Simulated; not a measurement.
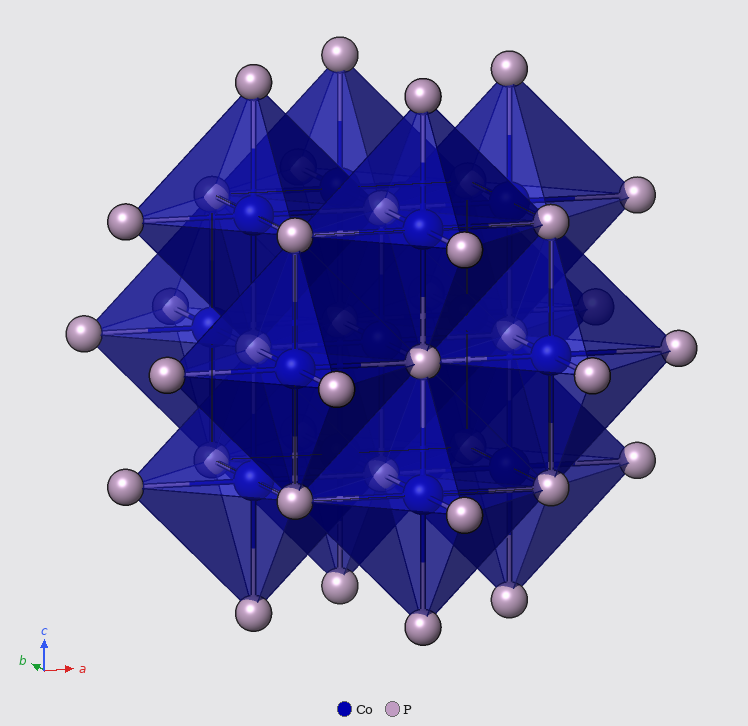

Drawn in the polyhedral manner and seen slightly off an axis. The box is the conventional unit cell; atoms on or close to its faces, edges and corners are drawn wherever they repeat. A few atoms beyond the faces are included.

CoP, rock salt (NaCl type), space group Fm-3m (No. 225), a = 4.620 Å, b = 4.620 Å, c = 4.620 Å, α = 90.00°, β = 90.00°, γ = 90.00°. The model was built from a structure type filled with these elements by a generator (whether the compound takes this form wasn't checked). Earlier steps of the study, as a rule a relaxation of our own, may have changed the cell and positions, so they can lie some per cent off the listed ones. A calculation with the program used it as input.

This one geometry was computed with an electronic-structure code (DFT, plane waves, PAW) at five levels of theory: LDA, PBE with spin-orbit coupling, PBE, PBEsol and r2SCAN.

Which level gives the highest pressure at this volume, and what does that say about its equilibrium volume?

Answer. Highest: PBE with spin-orbit coupling (0.1 GPa) and PBE (0.0 GPa), which points to the largest equilibrium volume. Lowest, with the smallest volume: LDA (-11.3 GPa). Levels within 0.5 GPa of each other can't be told apart.

How does the band gap change with the level of theory?

Answer. All levels give a metal.

Collect the results in a table.

Answer.
| level | cutoff (eV) | k-mesh of the run's cell | gap (eV) | pressure (GPa) | absolute moment (μB/atom) |
| --- | --- | --- | --- | --- | --- |
| LDA | 420 | 12×12×12 | metal | -11.3 | 0.00 |
| PBE with spin-orbit coupling | 420 | 12×12×12 | metal | 0.1 | 0.00 |
| PBE | 420 | 12×12×12 | metal | 0.0 | 0.00 |
| PBEsol | 420 | 12×12×12 | metal | -6.9 | 0.00 |
| r2SCAN | 500 | 12×12×12 | metal | -2.0 | 0.00 |

Gaps are taken on the k-mesh, the band path or extra points of each run.

Wall-clock times with 2 atoms in the input: LDA single point, 2.7 s; PBEsol single point, 3.1 s; PBE single point, 3.7 s; r2SCAN single point, 13 s; PBE single point with spin-orbit coupling, 55 s. They ran on 2 threads of Arm Neoverse V1. Launch command: `dft run input.yaml --threads 2 --pin off --max-ram 2662MiB --backend cpu --events-out ev --progress --plain --runs-dir out`. Each time covers all that its run computed. The hosts were shared, and the program was a development build.
